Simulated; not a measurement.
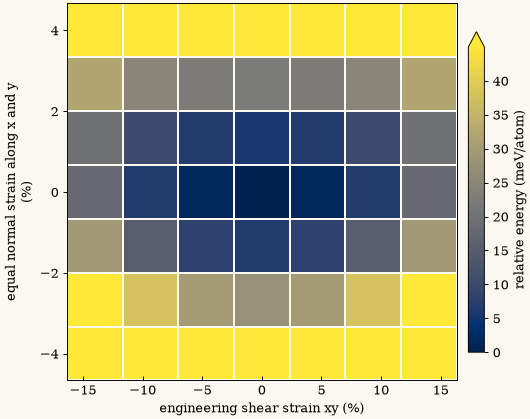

Energy landscape of LuSe (Fm-3m, No. 225; 2 atoms in the cell). 
- The energy is mapped over two homogeneous strains (x, y and z along the cube axes).
- The first coordinate is: engineering shear strain xy; the second: equal normal strain along x and y.
- Nothing is relaxed (symmetry fixes all fractional coordinates).
- The scan uses a 7 × 7 grid; 28 points were computed and 21 follow by symmetry.
- Points are written as (first, second).
- All energies are given in meV/atom relative to the lowest grid point.
- Level of theory: DFT PBEsol, scalar-relativistic, plane waves, PAW. Settings: cutoff 420 eV, k-mesh 14×14×14, gaussian smearing 0.15 eV, no spin polarisation.

Drawn: one coloured cell a grid point, one colour for all values above the top of the scale. 

### Where are the wells?

The lowest grid point is at (0.0 %, 0.00 %). No other kind of well shows on this grid. The highest grid point, (−14.0 %, −4.00 %), lies 97 meV/atom above the lowest. Round the minimum the two coordinates are nearly uncoupled.

Time for the 28 points that were run: 6.1 min on 2 threads of Arm Neoverse V1 (shared host).
